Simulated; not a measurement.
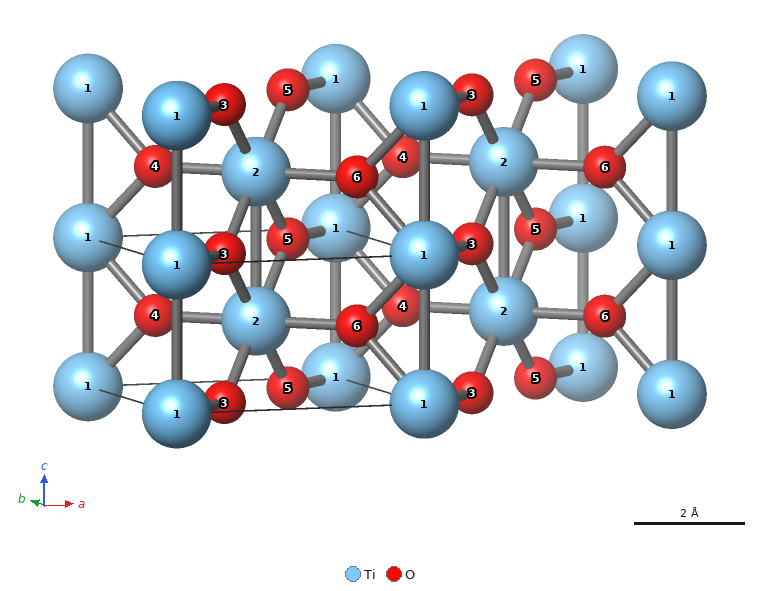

**Figure 1.** The structure as given in the input (ball-and-stick view of the cell of the calculation, repeated 2 × 1 × 2, seen slightly off an axis; atoms are numbered from 1 in the order of the input).

TiO$_{2}$: band-structure calculation

- system: TiO$_{2}$ (P4₂/mnm, 6 atoms in the cell)
- method: DFT with PBEsol, PAW plane waves, no spin polarisation

The structure is a generated one, with these elements put on the sites of a known structure type; it need not be a known phase. Figures and captions count atoms from 1; the log counts them from 0 in places.

### What the program printed
```
Warning: checkpoint.read: basis.xc_grid differs: saved 1, current 2 (points along each axis for each point of the dense box; where the key is left out runs that use forces, runs that use the stress, dielectric runs by a finite field, finite-displacement phonons, runs of phonons.displacement_patterns under a GGA or a meta-GGA, phonons by method: dfpt, dielectric runs by the response, runs on support functions, runs on PAW files under a meta-GGA or a hybrid on one, runs at kind: all_electron or under a hybrid on a GGA, runs under a text's formulas of a gradient, and runs on PAW files that evaluate rPW86 or Becke's exchange or LYP's correlation can take a finer level, which can go by the root key accuracy; a number is taken as typed: the saved number, typed, holds this deck to the state's level, where the deck is accepted there); the SCF iterates at this deck's level from the saved density; a trajectory continued from that state goes on on another energy surface; basis.xc_grid: 1, typed and accepted, keeps it on the saved one
Engine: dft, aarch64-unknown-linux-gnu
Pseudopotentials: kind: paw
Pseudopotential: Ti, paw, valence charge 12, recommended cutoff 420 eV (normal), Ti.paw
Pseudopotential: O, paw, valence charge 6, recommended cutoff 420 eV (normal), O.paw
Functional definition: PBEsol
  exchange = pbesol_x
  correlation = pbesol_c
Crystal: 6 atoms, lattice volume = 62.973 Å³
Basis set: ecut = 420 eV, 1221 PW (Γ), exchange–correlation on 72×72×40 points (8 copies of the dense FFT grid, shifted against one another)
Bands: 30, of which v1, the nominal top of the filled ones, is band 24 counted from 1 (23 counted from 0)
Symmetry: 16 space group operations
Space group: P42/mnm (ITA 136), of the structure as read, at distance tolerance 1.2e-3 Å
k-points: 50 of 324
Non-local potential: Ti, projectors of the file, l = 0: 3, l = 1: 2, l = 2: 3, l = 3: 1
Non-local potential: O, projectors of the file, l = 0: 2, l = 1: 2, l = 2: 1
PAW form: soft (Blöchl's): semilocal exchange-correlation on the pseudo side does not see the compensation charge
PAW frozen core: Ti, regenerated for the run's functional, and the local potential with it (the file was generated under x = pbe(κ = 0.804, μ = 0.2195149727645171), c = pbe(β = 0.06672455060314922))
PAW frozen core: O, regenerated for the run's functional, and the local potential with it (the file was generated under x = pbe(κ = 0.804, μ = 0.2195149727645171), c = pbe(β = 0.06672455060314922))
PAW one-centre angular grid: Ti, 590 points (default); XC on 64 Gauss nodes
PAW one-centre angular grid: O, 110 points (default); XC on 64 Gauss nodes
Initial density: read from a saved state, or passed on in memory by an earlier SCF of this step, an earlier step, the calling program or the single point that the run made first
Initial wavefunctions: pseudopotential atomic-orbital guess
Functional: x = pbesol(κ = 0.804, μ = 0.12345679012345678), c = pbesol(β = 0.046)
iter 1 solved again at ethr=3.57e-7 eV; its pass at ethr=3.10e-3 eV (dr2=1.71e-4 eV) is discarded
SCF iter   1: F=—  HF=-7199.062475 eV  |F-HF|=—  |Δ(HF+E_count)|=         —  Δρ=8.07e-4  dr2=1.34e-4  ethr=3.57e-7  ⟨swp⟩=2.9  Hψ=9424  notcnv=0
preconditioner: auto → none  [insulator: Δε(μ)=1.664 eV  Ē_g=9.479 eV  σ=0.100 eV  W_gap=1.00  n_scr=10 (ndim 8)  ℏωp=26.5 eV  f_vac=0.037  D(μ)=0.00/eV (n_scr^D=0)  ε∞_Penn≈8.8]
SCF iter   2: F=—  HF=-7199.062908 eV  |F-HF|=—  |Δ(HF+E_count)|=   4.33e-4  Δρ=7.43e-4  dr2=2.80e-4  ethr=2.78e-7  ⟨swp⟩=2.0  Hψ=2300  notcnv=0
SCF iter   3: F=—  HF=-7199.062863 eV  |F-HF|=—  |Δ(HF+E_count)|=   4.55e-5  Δρ=3.68e-4  dr2=1.13e-5  ethr=2.78e-7  ⟨swp⟩=2.1  Hψ=2008  notcnv=0
SCF iter   4: F=—  HF=-7199.062950 eV  |F-HF|=—  |Δ(HF+E_count)|=   8.76e-5  Δρ=2.84e-5  dr2=1.19e-7  ethr=2.34e-8  ⟨swp⟩=2.2  Hψ=2369  notcnv=0
SCF iter   5: F=-7199.062951 eV  HF=-7199.062951 eV  |F-HF|=2.28e-9  |Δ(HF+E_count)|=   7.19e-7  Δρ=3.92e-6  dr2=8.95e-9  ethr=2.08e-10  ⟨swp⟩=8.3  Hψ=8831  notcnv=0
SCF 1 converged in 5 iterations: F = -7199.062951 eV  dr2 = 8.95e-9
  greatest PAW one-centre occupation: 0.999 electrons in one spin orbital (limit 2), on the Ti atom at site 1 (counted from 0), in its partial waves of l = 0
```

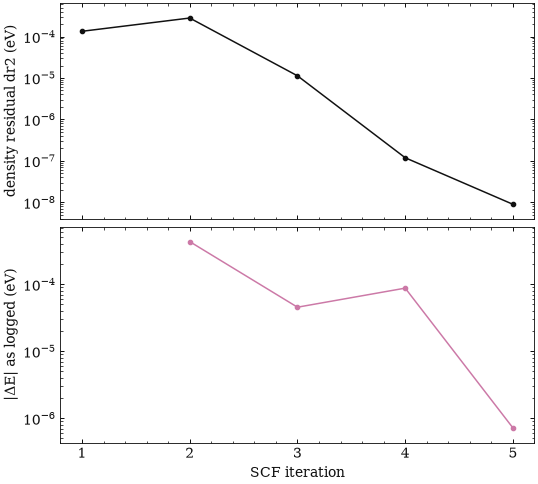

**Figure 2.** Convergence of the self-consistent field: density residual dr2 and size of the energy change against the SCF iteration. The residual comes down, with one marked jump up, by a factor of about 2, at step 2.

```
NSCF: frozen V_eff on 71 k-points
SCF converged after 5 iterations
Free energy (F): -7199.062951 eV
Harris-Foulkes:  -7199.062951 eV  (|F-HF|=2.28e-9)
Internal energy: -7199.062899 eV  (E = F + TS)
E sigma→0 (E₀):  -7199.062925 eV
Entropy (-TS):   -0.000051 eV (-0.009 meV/atom)
Fermi energy:    9.368941 eV
--- Per-component energies (eV) ---
  E_band       = -403.152379
  E_kinetic    = 1243.804770
  E_local      = -3169.535040  (includes V_loc(G=0)·N_el)
  E_nonlocal   = 200.743036
  E_hartree    = 1208.265432
  E_xc         = -486.755918
  E_vxc        = -619.595821  (∫ρ·V_xc dr)
  E_paw        = -2648.900689  (= ΣΔE_a)
  E_vpaw       = -475.113212  (= ΣTr[D̂ρ^β])
  E_aug_tail   = 0.009988  (compensation charges beyond the density's cutoff)
  E_ewald      = -3547.114399
  E_core_change = 0.419920  (= ΣΔE_core)
  E_smearing   = -0.000051  (= −TS)
  E_closure    = 0.000000  (closes the sum)
  Σ components = -7199.062951   (vs F -7199.062951, Δ=0.00e0)
--- Forces (eV/Å), atoms counted from 1 ---
  atom   1  Ti     0.00000000    -0.00000000     0.00000000
  atom   2  Ti     0.00000000     0.00000000     0.00000000
  atom   3  O      0.43544331     0.43544331     0.00000000
  atom   4  O     -0.43544331     0.43544331     0.00000000
  atom   5  O     -0.43544331    -0.43544331     0.00000000
  atom   6  O      0.43544331    -0.43544331     0.00000000
  max |Σ_I F_I| component: 1.67e-16 eV/Å
--- Stress (GPa, compression-positive) ---
      -11.628132       0.000000       0.000000
        0.000000     -11.628132       0.000000
        0.000000       0.000000      23.331502
  P = ⅓ Tr σ = 0.0251 GPa (0.251 kbar)
--- Band table (eV; the first three rows and the last of 50) ---
  k-point 0: bands = ["-47.7344", "-47.7213", "-24.1653", "-24.1653", "-24.0051", "-24.0051", "-23.8432", "-23.8211", "-9.3002", "-8.1721", "-7.5282", "-7.5282", "2.9927", "3.5002", "3.7652", "5.5816", "5.5816", "5.8880", "5.8880", "7.5415", "8.1409", "8.1409", "8.4456", "8.4812", "10.2223", "10.2579", "11.5054", "11.6407", "11.6407", "13.0987"]
  k-point 1: bands = ["-47.7230", "-47.7107", "-24.1430", "-24.1430", "-23.9964", "-23.9964", "-23.9396", "-23.9200", "-9.1446", "-8.0687", "-7.5863", "-7.5863", "3.2252", "3.6837", "3.9322", "5.0100", "5.0100", "6.4586", "6.4586", "6.9781", "7.7767", "7.9395", "7.9395", "8.5032", "10.5367", "10.6448", "11.3751", "11.6743", "11.6743", "13.3307"]
  k-point 2: bands = ["-47.6938", "-47.6838", "-24.1782", "-24.1642", "-24.0863", "-24.0863", "-23.9739", "-23.9739", "-8.7325", "-7.8187", "-7.7377", "-7.7377", "3.8235", "4.1448", "4.4208", "4.5595", "4.5595", "5.8787", "6.5453", "6.9277", "6.9277", "7.3276", "7.3276", "8.4604", "11.0964", "11.1080", "11.4369", "11.8244", "11.8244", "13.0872"]
  k-point 49: bands = ["-47.6355", "-47.6355", "-24.6034", "-24.6034", "-23.9829", "-23.9829", "-23.9277", "-23.9277", "-8.1004", "-8.1004", "-7.5502", "-7.5502", "4.1243", "4.1243", "4.2084", "4.2084", "5.3409", "5.3409", "5.4790", "5.4790", "7.4581", "7.4581", "7.8845", "7.8845", "11.4612", "11.4612", "11.6838", "11.6838", "12.8309", "12.8309"]
--- Löwdin populations: 6 sites ---
  site symbol       q [e]
     0     Ti     10.6975
     1     Ti     10.6975
     2      O      6.6099
     3      O      6.6099
     4      O      6.6099
     5      O      6.6099
  spilling = 0.003450 (of n_electrons = 48.000000)
--- Bader charges: 6 sites ---
  site symbol  charge [e]  shift [e]
     0     Ti      2.2222     0.0041
     1     Ti      2.2222     0.0041
     2      O     -1.1111     0.0021
     3      O     -1.1111     0.0021
     4      O     -1.1111     0.0021
     5      O     -1.1111     0.0021
  estimated error of the sums over rays = 6.4e-4 e
```

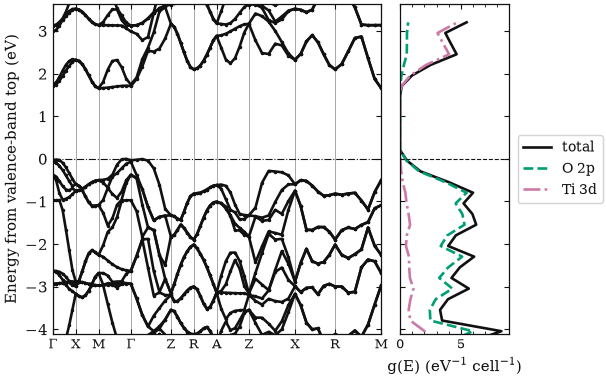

**Figure 3.** Band structure along Γ–X–M–Γ–Z–R–A–Z–X–R–M and density of states (projected on Löwdin-orthogonalised atomic shells), with energies from the valence-band top. There is a gap of 1.66 eV on this path, indirect, from between M and Γ to M.

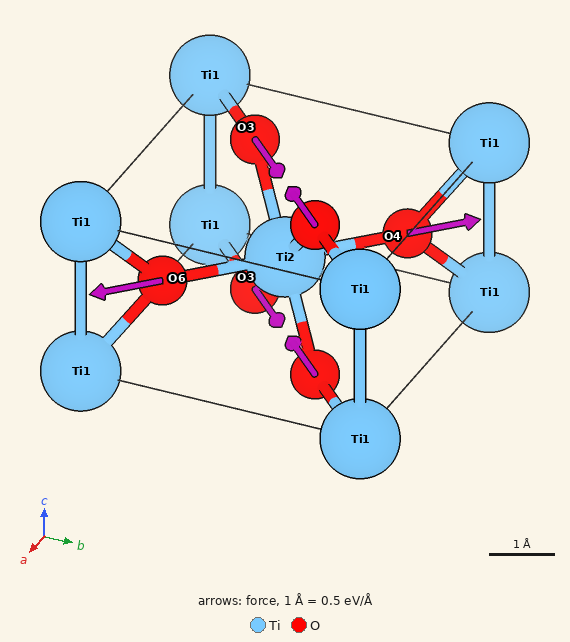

**Figure 4.** Forces on the atoms as pink arrows (ball-and-stick view of the cell of the calculation, seen at an oblique angle; atoms are numbered from 1 in the order of the input). The largest act on all 4 O atoms (0.62 eV/Å). The geometry is not a stationary point of this energy.

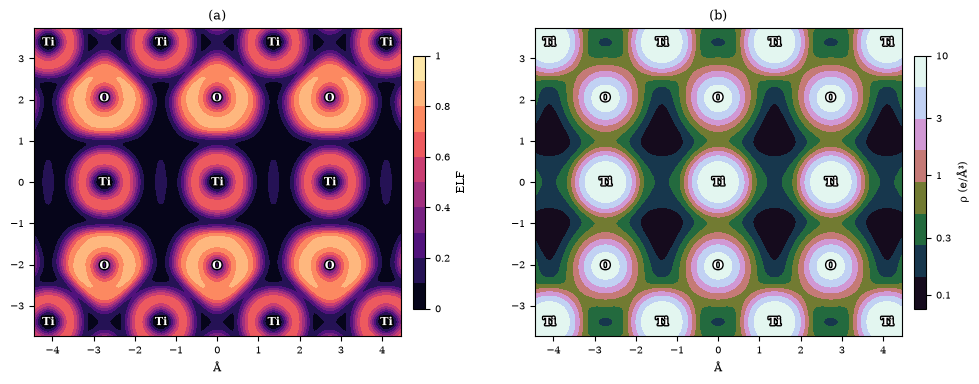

**Figure 5.** (a) electron localisation function; (b) valence pseudo-density on the (11̄0) plane of the conventional cell. The plane passes through Ti and O nuclei. Ti–O (1.93 Å): the density is about 0.78 e/Å³ at the midpoint; the ELF is about 0.20 at the midpoint. Ti–Ti (2.73 Å): ρ is about 0.24 e/Å³ halfway; the ELF is about 0.10 at the midpoint. Ti–O (2.04 Å): ρ at the midpoint is about 0.57 e/Å³; the ELF is about 0.20 at the midpoint. Away from the nuclei the density in this plane falls to 0.08 e/Å³ at its lowest. The strong features right at Ti lie inside the PAW spheres (semicore, d or f shells) and say nothing about bonding. The plotted fields are those of the smooth pseudo-waves, so they aren't physical inside the PAW spheres.

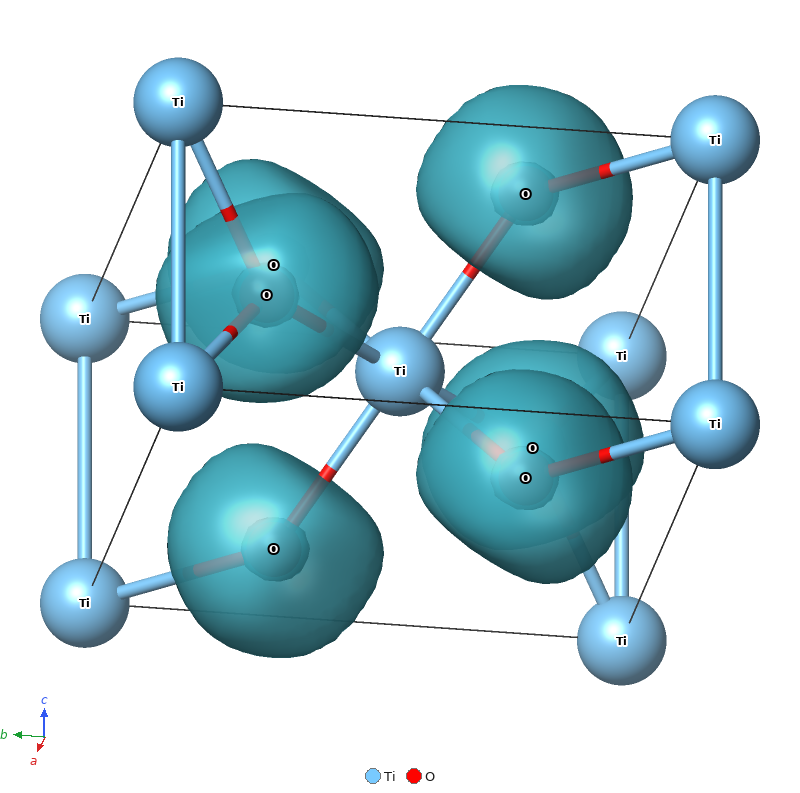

**Figure 6.** Isosurface of the electron localisation function at 0.6 (cyan), seen at an oblique angle. Only the valence region is drawn (cores and ρ < 0.01 e/Å³ removed). Sticks mark near contacts. The outline is the cell set on symmetry axes. Values along some short contacts: Ti–O (1.93 Å): the ELF is about 0.20 at the midpoint. Ti–Ti (2.73 Å): the ELF is about 0.10 at the midpoint.

The run was set up as follows.

### Input file
```yaml
crystal:
  lattice:
    - [4.798481, 0.0, 0.0]
    - [0.0, 4.798481, 0.0]
    - [0.0, 0.0, 2.734937]
  atoms:
    - { symbol: Ti, position: [0.0, 0.0, 0.0] }
    - { symbol: Ti, position: [0.5, 0.5, 0.5] }
    - { symbol: O, position: [0.3, 0.3, 0.0] }
    - { symbol: O, position: [0.2, 0.8, 0.5] }
    - { symbol: O, position: [0.7, 0.7, 0.0] }
    - { symbol: O, position: [0.8, 0.2, 0.5] }
  symmetry: { tolerance: 0.0003 }
kpoints:
  mp_grid: { grid: [6, 6, 9], shift: [0, 0, 0] }
  band_path:
    path:
      - [0.0, 0.0, 0.0]
      - [0.0, 0.5, 0.0]
      - [0.5, 0.5, 0.0]
      - [0.0, 0.0, 0.0]
      - [0.0, 0.0, 0.5]
      - [0.0, 0.5, 0.5]
      - [0.5, 0.5, 0.5]
      - [0.0, 0.0, 0.5]
      - [0.0, 0.5, 0.0]
      - [0.0, 0.5, 0.5]
      - [0.5, 0.5, 0.0]
    npoints: 7
magnetization:
  spin_polarized: false
scf:
  occupations: { method: fermi_dirac }
  lower_state_search: "off"
  max_iter: 200
hamiltonian:
  pseudopotentials: { kind: paw }
  xc: pbesol
basis:
  ecutwfc: 420
  fft_grid_basis: typed
output:
  forces: true
  stress: true
  eigenvalues: true
  bader: true
  populations: true
  elf: true
  write_potential: true
  volumetric_format: npy
  dos:
    e_range: [-12, 8]
    de: 0.05
    projected: { site_lists: { O: [O], Ti: [Ti] } }
  write_density: true
checkpoint:
  read: saved_state
```

Run as:
```bash
dft run input.yaml --threads 1 --pin off --max-ram 2560MiB --backend cpu --events-out ev --progress --plain --runs-dir out
```

### Summary

```csv
quantity,value
outcome,converged
space group (tolerance 0.01 Å),P4₂/mnm (136)
electrons treated,48
free energy,−7199.0630 eV
Fermi energy,9.369 eV
pressure,0.03 GPa
electronic character,gap of 1.66 eV
largest force (length of the vector),0.616 eV/Å
hardware,"1 thread of an Arm (aarch64) CPU, shared host"
wall time,46 s
peak memory,0.37 GiB
```
